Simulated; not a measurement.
# CuI: one change and its effect

System: CuI (P6₃/mmc, 4 atoms in the cell).
Method of run A: DFT, PBE, plane waves, PAW, no spin polarisation.

The structure was built on a prototype by a generator. The geometry comes from this level: r2SCAN. Text and figures count atoms from 1; the logs count them from 0 in places.

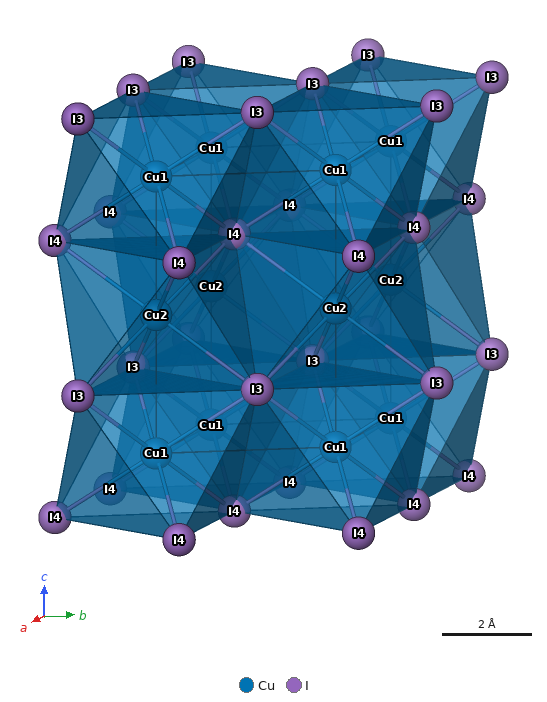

Fig. 1: The structure as given in the input (polyhedral view of the cell of the calculation, seen slightly off an axis; polyhedra are completed across the faces of the cell; atoms are numbered from 1 in the order of the input).

## Input, run A
```yaml
crystal:
  lattice:
    - [4.1473371757, 0.0, 0.0]
    - [-2.0736685878, 3.5916993523, 0.0]
    - [0.0, 0.0, 6.3363563344]
  atoms:
    - { symbol: Cu, position: [0.0, 0.0, 0.0] }
    - { symbol: Cu, position: [0.0, 0.0, 0.5] }
    - { symbol: I, position: [0.3333333333, 0.6666666667, 0.25] }
    - { symbol: I, position: [0.6666666667, 0.3333333333, 0.75] }
kpoints:
  mp_grid: { grid: [12, 12, 4] }
  band_path:
    path:
      - [0.0, 0.0, 0.0]
      - [0.5, 0.0, 0.0]
      - [0.3333333333, 0.3333333333, 0.0]
      - [0.0, 0.0, 0.5]
      - [0.5, 0.0, 0.5]
      - [0.3333333333, 0.3333333333, 0.5]
      - [0.0, 0.5, 0.0]
    npoints: 1
hamiltonian:
  xc: pbe
scf:
  occupations: { method: fixed }
  n_extra_bands: 5
output:
  forces: true
  stress: true
  eigenvalues: true
```

Launched with:
```bash
dft run input.yaml --threads 2 --pin off --max-ram 2764MiB --backend cpu --events-out ev --progress --plain --runs-dir out
```

Hardware: 2 threads of Arm Neoverse V1, 24 GiB of memory available, shared host.

## Output, shortened to warnings, some set-up lines, iterations and results (run A)
```
Basis set: ecut = 420 eV, 1791 PW (Γ), exchange–correlation on 60×60×90 points (8 copies of the dense FFT grid, shifted against one another)
Symmetry: 24 space group operations
k-points: 57 of 576
Initial density: superposition of atomic densities (neutral atoms: chi_scale 0, normalization atom), corrected by the library's trained network
[...]
SCF iter   1: F=—  HF=-28275.787848 eV  |F-HF|=—  |Δ(HF+E_count)|=         —  Δρ=3.39e-3  dr2=8.84e-3  ethr=1.77e-3  ⟨swp⟩=4.9  Hψ=7838  notcnv=0  defer=170
SCF iter   2: F=—  HF=-28275.787199 eV  |F-HF|=—  |Δ(HF+E_count)|=   6.49e-4  Δρ=2.33e-3  dr2=2.17e-3  ethr=1.23e-5  ⟨swp⟩=2.3  Hψ=4439  notcnv=0  defer=171
SCF iter   3: F=—  HF=-28275.786454 eV  |F-HF|=—  |Δ(HF+E_count)|=   7.45e-4  Δρ=1.15e-3  dr2=1.25e-3  ethr=3.02e-6  ⟨swp⟩=2.0  Hψ=4446  notcnv=0  defer=171
SCF iter   4: F=—  HF=-28275.786266 eV  |F-HF|=—  |Δ(HF+E_count)|=   1.87e-4  Δρ=4.28e-4  dr2=1.86e-4  ethr=1.74e-6  ⟨swp⟩=2.0  Hψ=2978  notcnv=0  defer=171
SCF iter   5: F=—  HF=-28275.786265 eV  |F-HF|=—  |Δ(HF+E_count)|=   1.33e-6  Δρ=1.04e-4  dr2=8.27e-6  ethr=2.58e-7  ⟨swp⟩=2.0  Hψ=3190  notcnv=0  defer=165
SCF iter   6: F=—  HF=-28275.786261 eV  |F-HF|=—  |Δ(HF+E_count)|=   4.08e-6  Δρ=2.63e-5  dr2=8.39e-7  ethr=1.15e-8  ⟨swp⟩=2.0  Hψ=3305  notcnv=0  defer=162
SCF iter   7: F=-28275.786261 eV  HF=-28275.786261 eV  |F-HF|=5.23e-9  |Δ(HF+E_count)|=   7.90e-8  Δρ=5.82e-6  dr2=4.47e-8  ethr=1.39e-10  ⟨swp⟩=11.1  Hψ=12861  notcnv=0
SCF 1 converged in 7 iterations: F = -28275.786261 eV  dr2 = 4.47e-8
NSCF: frozen V_eff on 7 k-points
SCF converged after 7 iterations
Free energy (F): -28275.786261 eV
Harris-Foulkes:  -28275.786261 eV  (|F-HF|=5.23e-9)
Internal energy: -28275.786261 eV  (E = F + TS)
E sigma→0 (E₀):  -28275.786261 eV
Fermi energy:    10.518833 eV
--- Per-component energies (eV) ---
  E_band       = -1558.920514
  E_kinetic    = 979.352872
  E_local      = -13698.543434  (includes V_loc(G=0)·N_el)
  E_nonlocal   = 632.950443
  E_hartree    = 6401.340056
  E_xc         = -430.201258
  E_vxc        = -481.674370  (∫ρ·V_xc dr)
  E_paw        = -12989.014130  (= ΣΔE_a)
  E_vpaw       = -1793.664402  (= ΣTr[D̂ρ^β])
  E_aug_tail   = 0.000579  (compensation charges beyond the density's cutoff)
  E_ewald      = -9171.671388
  E_smearing   = -0.000000  (= −TS)
  E_closure    = 0.000000  (closes the sum)
  Σ components = -28275.786261   (vs F -28275.786261, Δ=0.00e0)
--- Forces (eV/Å), atoms counted from 1 ---
  atom   1  Cu    -0.00000000    -0.00000000     0.00000000
  atom   2  Cu     0.00000000    -0.00000000     0.00000000
  atom   3  I      0.00000000     0.00000000     0.00000000
  atom   4  I     -0.00000000    -0.00000000    -0.00000000
  max |Σ_I F_I| component: 1.58e-29 eV/Å
--- Stress (GPa, compression-positive) ---
        0.807096      -0.000000      -0.000000
       -0.000000       0.807096       0.000000
       -0.000000       0.000000       0.220799
  P = ⅓ Tr σ = 0.6117 GPa (6.117 kbar)
```

For run B the input was changed thus:
```diff
-  xc: pbe
+  xc: r2scan
```

Predict how the results change.

The total energies belong to different methods, so their difference says nothing on which is more stable or more accurate. The gap on the mesh goes from 0.48 to 0.84 eV. The pressure goes from 0.61 to −0.03 GPa. The functional changes from PBE to r2SCAN. The SCF takes 8 iterations against 7. The default cutoff goes from 420 to 500 eV with the change. The plane waves at Γ go from 1791 to 2417. On the same kind of shared host run B took about 2.3 times as long.

## Output, shortened to warnings, some set-up lines, iterations and results (run B)
```
Basis set: ecut = 500 eV, 2417 PW (Γ), exchange–correlation on 128×128×192 points (64 copies of the dense FFT grid, shifted against one another)
Symmetry: 24 space group operations
k-points: 57 of 576
Initial density: superposition of atomic densities (neutral atoms: chi_scale 0, normalization atom), corrected by the library's trained network
[...]
SCF iter   1: F=—  HF=-28318.435975 eV  |F-HF|=—  |Δ(HF+E_count)|=         —  Δρ=2.93e-2  dr2=4.85e-1  dr2_τ=9.86e-4  ethr=1.77e-3  ⟨swp⟩=5.0  Hψ=7890  notcnv=0  defer=171
SCF iter   2: F=—  HF=-28318.403556 eV  |F-HF|=—  |Δ(HF+E_count)|=   3.24e-2  Δρ=1.18e-2  dr2=5.84e-2  dr2_τ=4.32e-3  ethr=6.73e-4  ⟨swp⟩=2.0  Hψ=4824  notcnv=0  defer=166
SCF iter   3: F=—  HF=-28318.363299 eV  |F-HF|=—  |Δ(HF+E_count)|=   4.03e-2  Δρ=6.58e-3  dr2=2.85e-2  dr2_τ=2.16e-4  ethr=8.11e-5  ⟨swp⟩=2.1  Hψ=4458  notcnv=0  defer=171
SCF iter   4: F=—  HF=-28318.358593 eV  |F-HF|=—  |Δ(HF+E_count)|=   4.71e-3  Δρ=9.65e-4  dr2=7.04e-4  dr2_τ=4.37e-5  ethr=3.96e-5  ⟨swp⟩=2.0  Hψ=3363  notcnv=0  defer=171
SCF iter   5: F=—  HF=-28318.359260 eV  |F-HF|=—  |Δ(HF+E_count)|=   6.66e-4  Δρ=3.95e-4  dr2=1.44e-4  dr2_τ=2.61e-6  ethr=9.78e-7  ⟨swp⟩=2.0  Hψ=3395  notcnv=0  defer=171
SCF iter   6: F=—  HF=-28318.359290 eV  |F-HF|=—  |Δ(HF+E_count)|=   3.08e-5  Δρ=1.96e-4  dr2=2.16e-5  dr2_τ=2.94e-7  ethr=1.99e-7  ⟨swp⟩=2.0  Hψ=3306  notcnv=0  defer=166
SCF iter   7: F=—  HF=-28318.359292 eV  |F-HF|=—  |Δ(HF+E_count)|=   2.02e-6  Δρ=1.62e-5  dr2=2.21e-7  dr2_τ=5.44e-9  ethr=3.00e-8  ⟨swp⟩=2.0  Hψ=3090  notcnv=0  defer=165
SCF iter   8: F=-28318.359292 eV  HF=-28318.359292 eV  |F-HF|=1.04e-8  |Δ(HF+E_count)|=   1.21e-7  Δρ=4.16e-6  dr2=1.51e-8  dr2_τ=3.23e-10  ethr=1.39e-10  ⟨swp⟩=12.8  …
SCF 1 converged in 8 iterations: F = -28318.359292 eV  dr2 = 1.51e-8
NSCF: frozen V_eff on 7 k-points
SCF converged after 8 iterations
Free energy (F): -28318.359292 eV
Harris-Foulkes:  -28318.359292 eV  (|F-HF|=1.04e-8)
Internal energy: -28318.359292 eV  (E = F + TS)
E sigma→0 (E₀):  -28318.359292 eV
Fermi energy:    10.346155 eV
--- Per-component energies (eV) ---
  E_band       = -1633.354677
  E_kinetic    = 979.367421
  E_local      = -13732.483581  (includes V_loc(G=0)·N_el)
  E_nonlocal   = 650.329584
  E_hartree    = 6430.088289
  E_xc         = -403.473913
  E_vxc        = -518.163951  (∫ρ·V_xc dr)
  E_paw        = -13070.059852  (= ΣΔE_a)
  E_vpaw       = -1904.903630  (= ΣTr[D̂ρ^β])
  E_aug_tail   = 0.000258  (compensation charges beyond the density's cutoff)
  E_vtau       = 32.311921  (kinetic-family band-sum trace: ∫τ·v_τ [+ j·A + Jᵃ·Aᵃ] dr)
  E_ewald      = -9171.671388
  E_core_change = -0.456110  (= ΣΔE_core)
  E_smearing   = -0.000000  (= −TS)
  E_closure    = -0.000000  (closes the sum)
  Σ components = -28318.359292   (vs F -28318.359292, Δ=0.00e0)
--- Forces (eV/Å), atoms counted from 1 ---
  atom   1  Cu    -0.00000000     0.00000000     0.00000000
  atom   2  Cu     0.00000000     0.00000000     0.00000000
  atom   3  I      0.00000000     0.00000000     0.00000000
  atom   4  I     -0.00000000    -0.00000000    -0.00000000
  max |Σ_I F_I| component: 1.63e-29 eV/Å
--- Stress (GPa, compression-positive) ---
       -0.039165      -0.000000      -0.000000
       -0.000000      -0.039165       0.000000
       -0.000000       0.000000      -0.001172
  P = ⅓ Tr σ = -0.0265 GPa (-0.265 kbar)
```

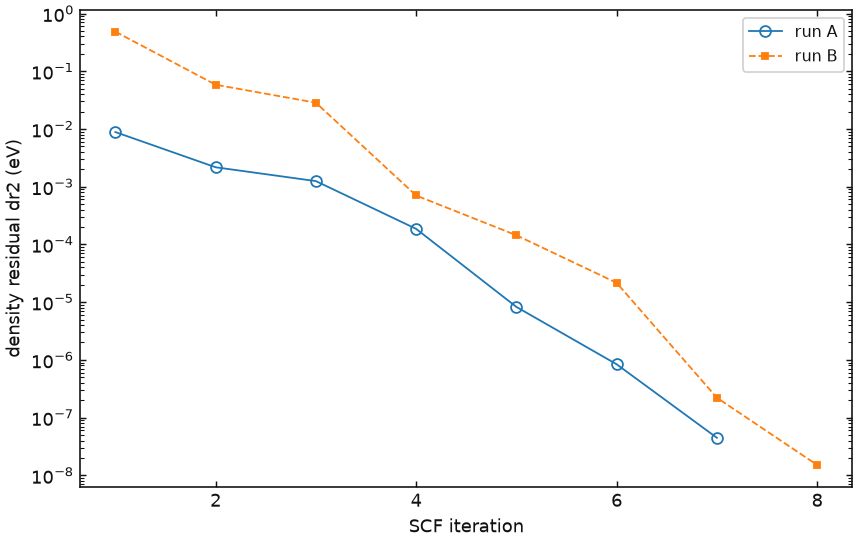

Fig. 2: Convergence of the two runs: density residual dr2 against the SCF iteration. Run A takes 7 iterations in all, and run B takes 8.

## The two runs side by side

```csv
quantity,run A,run B
outcome,converged,converged
free energy per atom (eV),−7068.9466,−7079.5898
gap on the mesh (eV),0.48,0.84
pressure (GPa),0.61,−0.03
largest force (eV/Å),0.000,0.000
SCF iterations,7,8
irreducible k-points,57,57
plane waves at Γ,1791,2417
wall time (shared host),8.1 s,18 s
```
